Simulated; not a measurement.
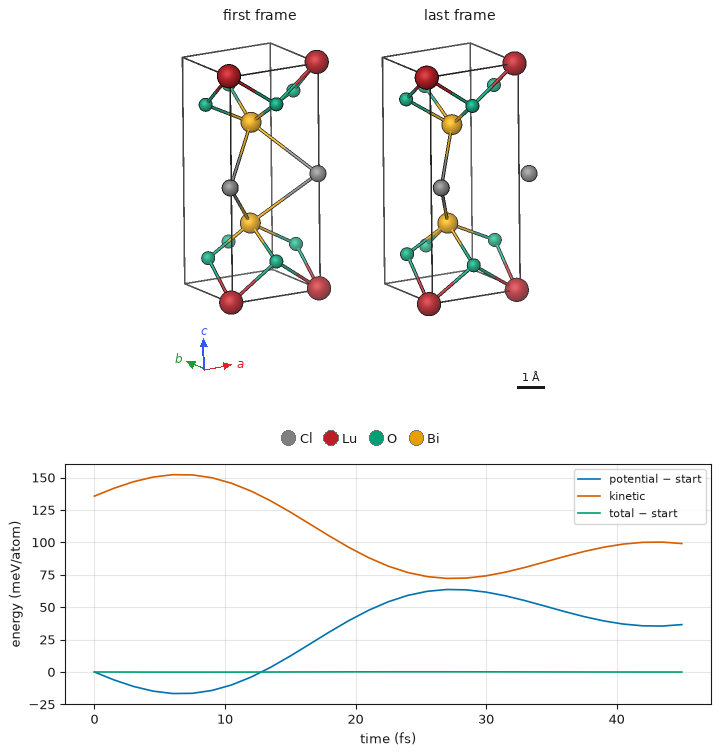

Molecular dynamics of an 8-atom cell of LuBi$_{2}$ClO$_{4}$, 45 fs long. Style: ball-and-stick. Shown: the simulation cell, from a free direction. Bonds to atoms that aren't drawn are left out.

Method: DFT, PAW plane waves, PBEsol. Run with plane-wave cutoff 420 eV; k-point mesh 4 × 4 × 2; cold smearing 0.15 eV; constant energy (NVE); velocities drawn for 1200 K; time step 1.5 fs.

**Is this trajectory numerically sound?**

The total energy stays between −0.09 and 0.16 meV per atom of its start. A straight-line fit has a slope that amounts to +0.088 meV per atom over 45 fs (under 0.1 % of the mean kinetic energy), and the ripple about it is 0.3 % of the kinetic energy's fluctuation. With a drift under 2 % and a ripple under 7 %, the integration is accurate. Over the second half the temperature averages 757 K (spread ±93 K). The potential energy still changes at the end, so equilibrium isn't shown. The potential energy in the second half lies on average 50.2 meV per atom above the first frame.

Cost: 2.6 min on 2 threads of Arm Neoverse V1, on a shared host, peak memory 0.5 GiB.
